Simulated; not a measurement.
# Run report: LaTe$_{2}$, geometry relaxation (part 1 of 2)

The run: geometry relaxation of LaTe$_{2}$ (slab, 12 atoms in the cell). Method and program: DFT PBE, scalar-relativistic, plane waves, PAW, no spin polarisation.

The input holds or restrains some coordinates. Forces given for the steps count only the free coordinates. It belongs to a series of runs on one base structure; here: clean slab, lower half held.

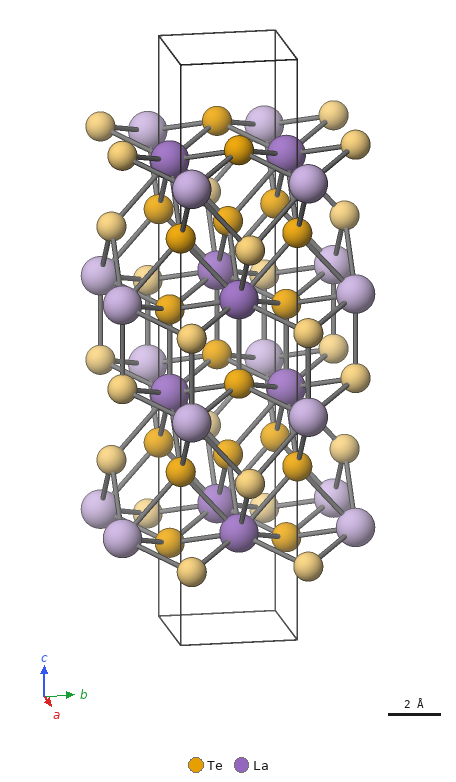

*The starting structure (ball-and-stick view of the cell of the calculation, with the vacuum cut short, seen slightly off an axis; neighbours outside the cell are drawn fainter). An atom can appear more than once, as a periodic image.*

Results in brief

```tsv
quantity	value
outcome	converged under the restraints of the input
electrons treated	172
free energy	−80856.0259 eV
work function, top face	4.59 eV
work function, bottom face	4.37 eV
Fermi energy	4.122 eV
gap on the k-point mesh	none (metallic)
final volume	689.79 Å³
work function (upper face)	4.59 eV
largest force (length of the vector) at the end, held atoms and coordinates included	0.352 eV/Å
hardware	4 threads of Arm Neoverse V1, 24 GiB of memory available, shared host
wall time	95 s (CPU time 6.2 min)
peak memory	1.9 GiB
```

Input file
```yaml
crystal:
  lattice:
    - [4.5658852582, 0.0, 0.0]
    - [0.0, 4.5658852582, 0.0]
    - [0.0, 0.0, 33.087628568]
  atoms:
    - { symbol: Te, position: [0.5, 0.0, 0.2568935994] }
    - { symbol: La, position: [0.0, 0.5, 0.2829560413] }
    - { symbol: Te, position: [0.0, 0.0, 0.3596977668] }
    - { symbol: Te, position: [0.5, 0.5, 0.3596977668] }
    - { symbol: La, position: [0.5, 0.0, 0.4364394922] }
    - { symbol: Te, position: [0.0, 0.5, 0.4625019341] }
    - { symbol: Te, position: [0.5, 0.0, 0.5374980659] }
    - { symbol: La, position: [0.0, 0.5, 0.5635605078] }
    - { symbol: Te, position: [0.0, 0.0, 0.6403022332] }
    - { symbol: Te, position: [0.5, 0.5, 0.6403022332] }
    - { symbol: La, position: [0.5, 0.0, 0.7170439587] }
    - { symbol: Te, position: [0.0, 0.5, 0.7431064006] }
basis:
  ecutwfc: 420
kpoints:
  mp_grid: { grid: [6, 6, 1] }
hamiltonian:
  xc: pbe
scf:
  occupations: { method: gaussian, width: 0.1 }
output:
  forces: true
  eigenvalues: true
relax:
  adjacent_minimum: "off"
  f_tol: 0.03
  max_steps: 70
  constraints: [{ sites: [0, 1, 2, 3, 4, 5] }]
efield:
  axis: 3
  dipole_correction: true
  ramp_width: 0.04
```

Command:
```bash
dft run input.yaml --threads 4 --pin off --max-ram 10240MiB --backend cpu --events-out ev --progress --plain --runs-dir out
```

What the program printed
```
Engine: dft, aarch64-unknown-linux-gnu
Pseudopotentials: kind: paw
Pseudopotential: Te, paw, valence charge 16, recommended cutoff 420 eV (normal), Te.paw
Pseudopotential: La, paw, valence charge 11, recommended cutoff 420 eV (normal), La.paw
Functional definition: PBE
  parameter kappa = 0.804
  parameter beta = 0.06672455060314922
  exchange = pbe_x(kappa = kappa, mu = beta*pi^2/3)
  correlation = pbe_c(beta = beta)
Crystal: 12 atoms, lattice volume = 689.788 Å³
Basis set: ecut = 420 eV, 13503 PW (Γ), exchange–correlation on 64×64×450 points (8 copies of the dense FFT grid, shifted against one another)
Bands: 104, of which v1, the nominal top of the filled ones, is band 86 counted from 1 (85 counted from 0)
Symmetry: 8 space group operations
k-points: 10 of 36
Non-local potential: Te, projectors of the file, l = 0: 2, l = 1: 2, l = 2: 2, l = 3: 2
Non-local potential: La, projectors of the file, l = 0: 3, l = 1: 2, l = 2: 2, l = 3: 3
PAW form: soft (Blöchl's): semilocal exchange-correlation on the pseudo side does not see the compensation charge
PAW one-centre angular grid: Te, 590 points (default); XC on 64 Gauss nodes
PAW one-centre angular grid: La, 590 points (default); XC on 64 Gauss nodes
Initial density: superposition of atomic densities (neutral atoms: chi_scale 0, normalization atom), corrected by the library's trained network
Initial wavefunctions: pseudopotential atomic-orbital guess
Functional: x = pbe(κ = 0.804, μ = 0.2195149727645171), c = pbe(β = 0.06672455060314922)
SCF iter   1: F=—  HF=-80856.002654 eV  |F-HF|=—  |Δ(HF+E_count)|=         —  Δρ=2.55e-3  dr2=4.16e-2  ethr=1.77e-3  p=0.000 e·Å  D=6.15e-14 V/Å  ΔV_dip=-0.00 eV  dr2_dipole=1.39e-7  V_vac-E_F(+/−)=4.50/4.50 eV  ⟨swp⟩=8.4  Hψ=4247  notcnv=0
efield: sawtooth ramp at fractional position 0.9800 (placed from the atoms, in the widest stretch of the axis that holds none; the zero of the levels goes with the place), width 0.0400; the density the first Hamiltonian is built on has a dipole p = 0.000 e·Å; the dipole correction subtracts the counter field D = 6.15e-14 V/Å, which shifts the + side's vacuum level by -0.00 eV against the − side's; the planar-averaged density in the ramp window peaks in size at 1.4e-5 e/Å³
preconditioner: auto → LDOS  [insulator: Δε(μ)=0.110 eV  Ē_g=6.095 eV  σ=0.100 eV  W_gap=0.54  n_scr=126 (ndim 8)  ℏωp=11.0 eV  f_vac=0.418  D(μ)=3.24/eV (n_scr^D=8)  ε∞_Penn≈4.2  β→1.0]
SCF iter   2: F=—  HF=-80856.025058 eV  |F-HF|=—  |Δ(HF+E_count)|=   2.24e-2  Δρ=1.45e-3  dr2=6.14e-2  ethr=2.42e-5  p=-0.000 e·Å  D=-3.88e-5 V/Å  ΔV_dip=0.00 eV  dr2_dipole=5.09e-7  V_vac-E_F(+/−)=4.38/4.38 eV  ⟨swp⟩=3.2  Hψ=2302  notcnv=0  defer=43
SCF iter   3: F=—  HF=-80856.015064 eV  |F-HF|=—  |Δ(HF+E_count)|=   9.99e-3  Δρ=7.35e-4  dr2=2.08e-2  ethr=2.42e-5  p=0.000 e·Å  D=2.50e-5 V/Å  ΔV_dip=-0.00 eV  dr2_dipole=3.57e-8  V_vac-E_F(+/−)=4.32/4.33 eV  ⟨swp⟩=3.3  Hψ=1950  notcnv=0  defer=45
SCF iter   4: F=—  HF=-80856.011077 eV  |F-HF|=—  |Δ(HF+E_count)|=   3.99e-3  Δρ=2.05e-4  dr2=1.25e-3  ethr=1.21e-5  p=-0.000 e·Å  D=-5.02e-6 V/Å  ΔV_dip=0.00 eV  dr2_dipole=4.93e-9  V_vac-E_F(+/−)=4.37/4.37 eV  ⟨swp⟩=2.0  Hψ=1418  notcnv=0  defer=29
SCF iter   5: F=—  HF=-80856.010832 eV  |F-HF|=—  |Δ(HF+E_count)|=   2.44e-4  Δρ=6.69e-5  dr2=2.03e-4  ethr=7.29e-7  p=0.000 e·Å  D=1.18e-5 V/Å  ΔV_dip=-0.00 eV  dr2_dipole=1.53e-8  V_vac-E_F(+/−)=4.35/4.35 eV  ⟨swp⟩=2.3  Hψ=1363  notcnv=0  defer=29
SCF iter   6: F=-80856.010796 eV  HF=-80856.010796 eV  |F-HF|=2.48e-7  |Δ(HF+E_count)|=   3.59e-5  Δρ=2.03e-5  dr2=2.56e-6  ethr=1.31e-8  p=-0.000 e·Å  D=-3.26e-7 V/Å  ΔV_dip=0.00 eV  dr2_dipole=3.13e-11  V_vac-E_F(+/−)=4.37/4.37 eV  ⟨swp⟩=12.8  Hψ=5658  notcnv=0
SCF 1 converged in 6 iterations: F = -80856.010796 eV  dr2 = 2.56e-6
  greatest PAW one-centre occupation: 0.998 electrons in one spin orbital (limit 2), on the Te atom at site 2 (counted from 0), in its partial waves of l = 2
relax step   1: F+E_penalty+E_count = -80856.01079646 eV  Δ(F+E_penalty+E_count) = +0.000e0 eV  max|allowed force component| = 3.578e-1 eV/Å  Δτ_max = 0.0000 Å  (6 SCF iters, dr2 threshold 2.25e-5 eV, accepted)
Initial density: handed on by an earlier stage of this run
Initial wavefunctions: those handed on with the density
iter 1 solved again at ethr=1.29e-4 eV; its pass at ethr=3.10e-3 eV (dr2=2.22e-1 eV) is discarded
SCF iter   1: F=—  HF=-80856.028436 eV  |F-HF|=—  |Δ(HF+E_count)|=         —  Δρ=1.15e-3  dr2=2.24e-1  ethr=1.29e-4  p=-0.000 e·Å  D=-2.52e-7 V/Å  ΔV_dip=0.00 eV  dr2_dipole=1.54e-1  V_vac-E_F(+/−)=4.42/4.42 eV  ⟨swp⟩=1.7  Hψ=2928  notcnv=0  defer=66
efield: sawtooth ramp at fractional position 0.9800 (handed on by an earlier solve), width 0.0400; the density the first Hamiltonian is built on has a dipole p = -0.000 e·Å; the dipole correction subtracts the counter field D = -2.52e-7 V/Å, which shifts the + side's vacuum level by +0.00 eV against the − side's; the planar-averaged density in the ramp window peaks in size at 1.8e-6 e/Å³
preconditioner: auto → LDOS  [metal: Δε(μ)=0.048 eV  Ē_g=6.076 eV  σ=0.100 eV  W_gap=0.26  n_scr=126 (ndim 8)  ℏωp=11.0 eV  f_vac=0.418  D(μ)=3.41/eV (n_scr^D=8)  β→1.0]
SCF iter   2: F=—  HF=-80856.026639 eV  |F-HF|=—  |Δ(HF+E_count)|=   1.80e-3  Δρ=8.50e-4  dr2=4.54e-2  ethr=1.29e-4  p=-0.074 e·Å  D=-1.93e-2 V/Å  ΔV_dip=0.64 eV  dr2_dipole=5.91e-3  V_vac-E_F(+/−)=5.02/4.38 eV  ⟨swp⟩=4.2  Hψ=2527  notcnv=0  defer=78
SCF iter   3: F=—  HF=-80856.020025 eV  |F-HF|=—  |Δ(HF+E_count)|=   6.61e-3  Δρ=3.32e-4  dr2=4.35e-3  ethr=2.64e-5  p=-0.035 e·Å  D=-9.12e-3 V/Å  ΔV_dip=0.30 eV  dr2_dipole=4.63e-4  V_vac-E_F(+/−)=4.68/4.37 eV  ⟨swp⟩=2.9  Hψ=1596  notcnv=0  defer=76
SCF iter   4: F=—  HF=-80856.019187 eV  |F-HF|=—  |Δ(HF+E_count)|=   8.38e-4  Δρ=1.15e-4  dr2=3.85e-4  ethr=2.53e-6  p=-0.044 e·Å  D=-1.16e-2 V/Å  ΔV_dip=0.38 eV  dr2_dipole=4.19e-7  V_vac-E_F(+/−)=4.76/4.37 eV  ⟨swp⟩=3.0  Hψ=1642  notcnv=0  defer=72
SCF iter   5: F=—  HF=-80856.019133 eV  |F-HF|=—  |Δ(HF+E_count)|=   5.48e-5  Δρ=3.45e-5  dr2=1.90e-5  ethr=2.24e-7  p=-0.043 e·Å  D=-1.12e-2 V/Å  ΔV_dip=0.37 eV  dr2_dipole=1.31e-6  V_vac-E_F(+/−)=4.74/4.37 eV  ⟨swp⟩=2.5  Hψ=1708  notcnv=0  defer=72
SCF iter   6: F=-80856.019138 eV  HF=-80856.019138 eV  |F-HF|=2.32e-7  |Δ(HF+E_count)|=   5.11e-6  Δρ=1.19e-5  dr2=1.55e-6  ethr=4.65e-9  p=-0.042 e·Å  D=-1.11e-2 V/Å  ΔV_dip=0.37 eV  dr2_dipole=3.49e-9  V_vac-E_F(+/−)=4.74/4.37 eV  ⟨swp⟩=18.8  Hψ=5510  notcnv=0
SCF 2 converged in 6 iterations: F = -80856.019138 eV  dr2 = 1.55e-6
  greatest PAW one-centre occupation: 0.998 electrons in one spin orbital (limit 2), on the Te atom at site 8 (counted from 0), in its partial waves of l = 2
relax step   2: F+E_penalty+E_count = -80856.01913759 eV  Δ(F+E_penalty+E_count) = -8.341e-3 eV  max|allowed force component| = 2.891e-1 eV/Å  Δτ_max = 0.1054 Å  (6 SCF iters, dr2 threshold 8.00e-6 eV, accepted)
SCF iter   1: F=—  HF=-80856.027890 eV  |F-HF|=—  |Δ(HF+E_count)|=         —  Δρ=5.57e-4  dr2=5.56e-2  ethr=2.16e-4  p=-0.042 e·Å  D=-1.11e-2 V/Å  ΔV_dip=0.37 eV  dr2_dipole=3.53e-2  V_vac-E_F(+/−)=4.72/4.35 eV  ⟨swp⟩=3.6  Hψ=1666  notcnv=0  defer=49
efield: sawtooth ramp at fractional position 0.9800 (handed on by an earlier solve), width 0.0400; the density the first Hamiltonian is built on has a dipole p = -0.042 e·Å; the dipole correction subtracts the counter field D = -1.11e-2 V/Å, which shifts the + side's vacuum level by +0.37 eV against the − side's; the planar-averaged density in the ramp window peaks in size at 1.7e-6 e/Å³
preconditioner: auto → LDOS  [insulator: Δε(μ)=0.112 eV  Ē_g=6.073 eV  σ=0.100 eV  W_gap=0.56  n_scr=126 (ndim 8)  ℏωp=11.0 eV  f_vac=0.417  D(μ)=3.21/eV (n_scr^D=8)  ε∞_Penn≈4.3  β→1.0]
SCF iter   2: F=—  HF=-80856.028294 eV  |F-HF|=—  |Δ(HF+E_count)|=   4.03e-4  Δρ=3.84e-4  dr2=2.05e-2  ethr=3.23e-5  p=-0.009 e·Å  D=-2.35e-3 V/Å  ΔV_dip=0.08 eV  dr2_dipole=6.84e-3  V_vac-E_F(+/−)=4.45/4.38 eV  ⟨swp⟩=3.2  Hψ=1587  notcnv=0  defer=57
SCF iter   3: F=—  HF=-80856.026074 eV  |F-HF|=—  |Δ(HF+E_count)|=   2.22e-3  Δρ=1.37e-4  dr2=7.11e-4  ethr=1.19e-5  p=-0.027 e·Å  D=-7.15e-3 V/Å  ΔV_dip=0.24 eV  dr2_dipole=3.98e-6  V_vac-E_F(+/−)=4.61/4.37 eV  ⟨swp⟩=2.3  Hψ=1400  notcnv=0  defer=57
SCF iter   4: F=—  HF=-80856.025928 eV  |F-HF|=—  |Δ(HF+E_count)|=   1.46e-4  Δρ=7.04e-5  dr2=2.22e-4  ethr=4.14e-7  p=-0.024 e·Å  D=-6.31e-3 V/Å  ΔV_dip=0.21 eV  dr2_dipole=1.45e-7  V_vac-E_F(+/−)=4.58/4.37 eV  ⟨swp⟩=3.0  Hψ=1660  notcnv=0  defer=55
SCF iter   5: F=—  HF=-80856.025899 eV  |F-HF|=—  |Δ(HF+E_count)|=   2.98e-5  Δρ=2.02e-5  dr2=1.48e-5  ethr=1.29e-7  p=-0.025 e·Å  D=-6.63e-3 V/Å  ΔV_dip=0.22 eV  dr2_dipole=8.91e-7  V_vac-E_F(+/−)=4.59/4.37 eV  ⟨swp⟩=2.7  Hψ=1454  notcnv=0  defer=55
SCF iter   6: F=-80856.025899 eV  HF=-80856.025899 eV  |F-HF|=4.46e-8  |Δ(HF+E_count)|=   6.24e-7  Δρ=6.39e-6  dr2=5.11e-7  ethr=3.04e-9  p=-0.025 e·Å  D=-6.68e-3 V/Å  ΔV_dip=0.22 eV  dr2_dipole=5.39e-10  V_vac-E_F(+/−)=4.59/4.37 eV  ⟨swp⟩=16.3  Hψ=5092  notcnv=0
SCF 3 converged in 6 iterations: F = -80856.025899 eV  dr2 = 5.11e-7
  greatest PAW one-centre occupation: 0.998 electrons in one spin orbital (limit 2), on the Te atom at site 9 (counted from 0), in its partial waves of l = 2
relax step   3: F+E_penalty+E_count = -80856.02589916 eV  Δ(F+E_penalty+E_count) = -6.762e-3 eV  max|allowed force component| = 5.585e-3 eV/Å  Δτ_max = 0.0476 Å  (6 SCF iters, dr2 threshold 5.22e-6 eV, accepted)
iter 1 solved again at ethr=2.96e-10 eV; its pass at ethr=3.10e-3 eV (dr2=5.08e-7 eV) is discarded
SCF iter   1: F=—  HF=-80856.025998 eV  |F-HF|=—  |Δ(HF+E_count)|=         —  Δρ=6.41e-6  dr2=5.10e-7  ethr=2.96e-10  p=-0.025 e·Å  D=-6.68e-3 V/Å  ΔV_dip=0.22 eV  dr2_dipole=5.41e-10  V_vac-E_F(+/−)=4.59/4.37 eV  ⟨swp⟩=1.0  Hψ=2480  notcnv=0
efield: sawtooth ramp at fractional position 0.9800 (handed on by an earlier solve), width 0.0400; the density the first Hamiltonian is built on has a dipole p = -0.025 e·Å; the dipole correction subtracts the counter field D = -6.68e-3 V/Å, which shifts the + side's vacuum level by +0.22 eV against the − side's; the planar-averaged density in the ramp window peaks in size at 1.7e-6 e/Å³
preconditioner: auto → LDOS  [insulator: Δε(μ)=0.128 eV  Ē_g=6.073 eV  σ=0.100 eV  W_gap=0.62  n_scr=126 (ndim 8)  ℏωp=11.0 eV  f_vac=0.417  D(μ)=3.21/eV (n_scr^D=8)  ε∞_Penn≈4.3  β→1.0]
SCF iter   2: F=—  HF=-80856.025900 eV  |F-HF|=—  |Δ(HF+E_count)|=   9.80e-5  Δρ=5.75e-6  dr2=1.41e-6  ethr=2.96e-10  p=-0.026 e·Å  D=-6.72e-3 V/Å  ΔV_dip=0.22 eV  dr2_dipole=2.62e-7  V_vac-E_F(+/−)=4.59/4.37 eV  ⟨swp⟩=3.0  Hψ=1761  notcnv=0
SCF iter   3: F=—  HF=-80856.025899 eV  |F-HF|=—  |Δ(HF+E_count)|=   2.43e-7  Δρ=1.82e-6  dr2=1.68e-7  ethr=2.96e-10  p=-0.025 e·Å  D=-6.68e-3 V/Å  ΔV_dip=0.22 eV  dr2_dipole=3.48e-9  V_vac-E_F(+/−)=4.59/4.37 eV  ⟨swp⟩=3.1  Hψ=1728  notcnv=0
SCF iter   4: F=-80856.025899 eV  HF=-80856.025899 eV  |F-HF|=6.30e-8  |Δ(HF+E_count)|=   1.22e-8  Δρ=1.16e-6  dr2=6.59e-8  ethr=5.81e-11  p=-0.026 e·Å  D=-6.70e-3 V/Å  ΔV_dip=0.22 eV  dr2_dipole=1.89e-9  V_vac-E_F(+/−)=4.59/4.37 eV  ⟨swp⟩=6.4  Hψ=3374  notcnv=0
SCF 4 converged in 4 iterations: F = -80856.025899 eV  dr2 = 6.59e-8
relax step   4: F+E_penalty+E_count = -80856.02589941 eV  Δ(F+E_penalty+E_count) = -2.470e-7 eV  max|allowed force component| = 5.405e-3 eV/Å  Δτ_max = 0.0000 Å  (4 SCF iters, accepted)
```

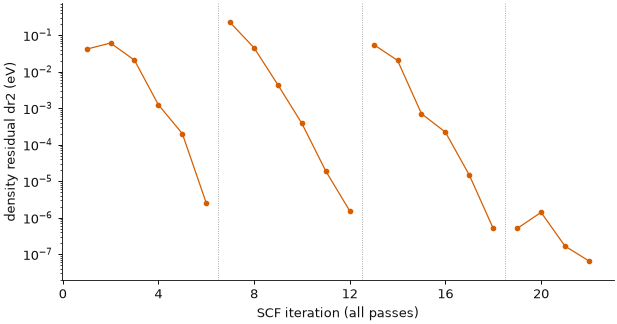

*Convergence of the self-consistent field: density residual dr2 against the SCF iteration. The dotted lines part the SCF passes of the relaxation: geometry steps, rejected trials and re-solves on a re-selected basis.*

The passes take 6, 6, 6 and 4 iterations.

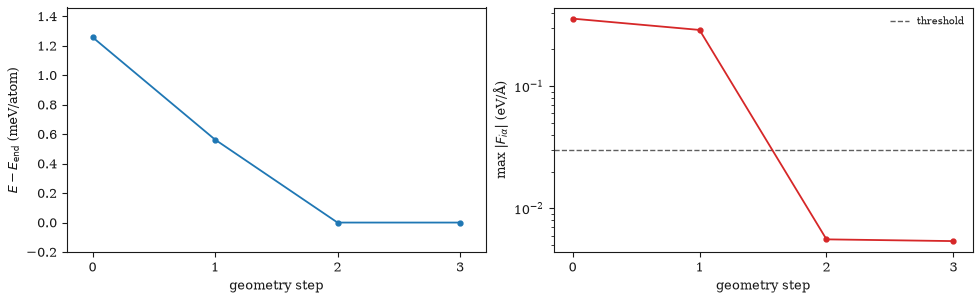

*Progress of the restrained relaxation, step by step (the first geometry is step 0 here and step 1 in the log).*

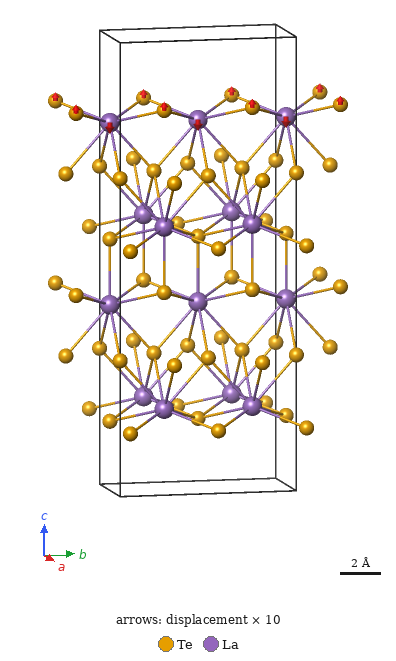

*The starting structure with the displacements as red arrows, magnified 10 times (ball-and-stick view of the 1 × 2 repeat of the cell, with the vacuum cut short, with bonded neighbours outside it, seen slightly off an axis).*

La11 moves most: 0.058 Å. By element the largest moves are La 0.058 Å, Te 0.045 Å. The lattice vectors keep their values. Among the contacts that change: Te10–La11 3.415 → 3.378 Å, La11–Te12 3.342 → 3.370 Å. Among the angles that change: La11–Te12–La11 150.1° → 146.7°. After 3 geometry steps the energy has fallen by 1.3 meV per atom. Largest force component: 0.36 eV/Å at the start, 0.0054 eV/Å at the end. (Atoms are counted from 1 in the order of the input.)
